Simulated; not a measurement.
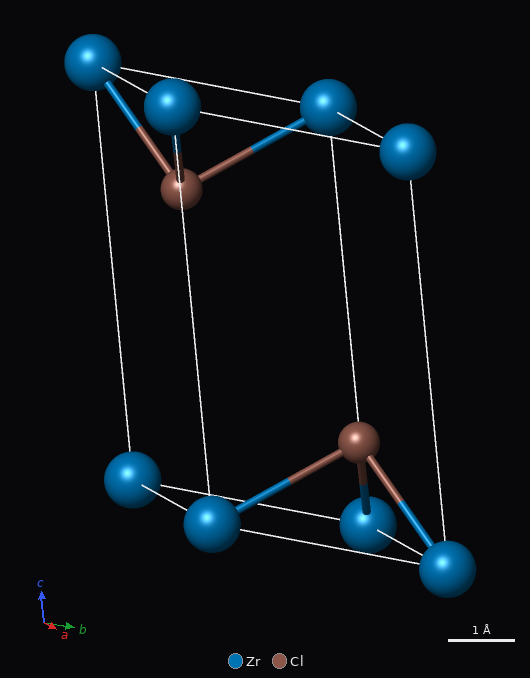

The figure gives a ball-and-stick picture of the atoms, viewed slightly off an axis. Thin lines show the simulation cell, with boundary atoms drawn in all their periodic places.

```
CELL_PARAMETERS angstrom
1.86453 3.22946 0.00000
-1.86453 3.22946 0.00000
0.00000 -2.15297 6.09011
ATOMIC_POSITIONS crystal
Zr 0.00000 0.00000 0.00000
Cl 0.25000 0.25000 0.75000
Cl 0.75000 0.75000 0.25000
```

The calculation used DFT, PAW plane waves, r2SCAN, with plane waves up to 500 eV, k-point mesh 11×11×11, Fermi-Dirac smearing of 0.065 eV, no spin polarisation.

Q: What are the atomic charges by Bader's partition?

A: Zr +1.70 e; Cl -0.85 e.

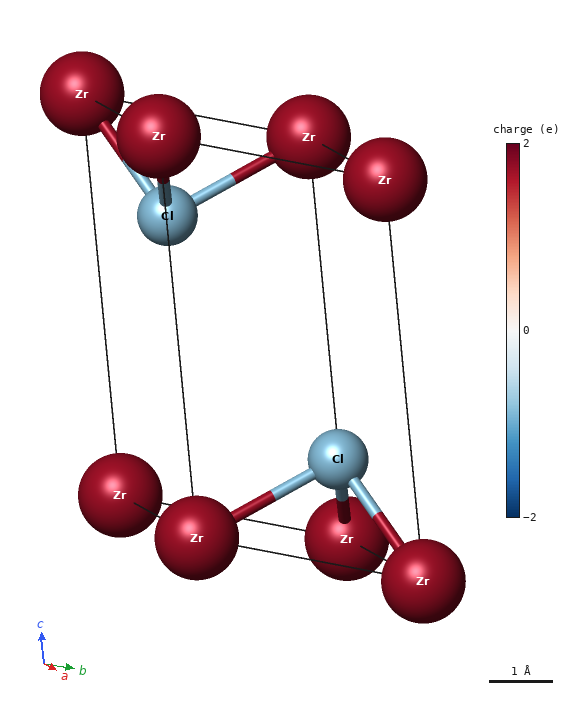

The atoms coloured by those charges.

About the cell: it is a generated cell, made by putting these elements into a known structure type (the compound may or may not exist in this form), and it is unrelaxed. An electronic-structure calculation with the program was run on it.

Run time: the run behind this (3 atoms in its input) took 43 s of wall time on one thread (processor not recorded). The program was a development build.
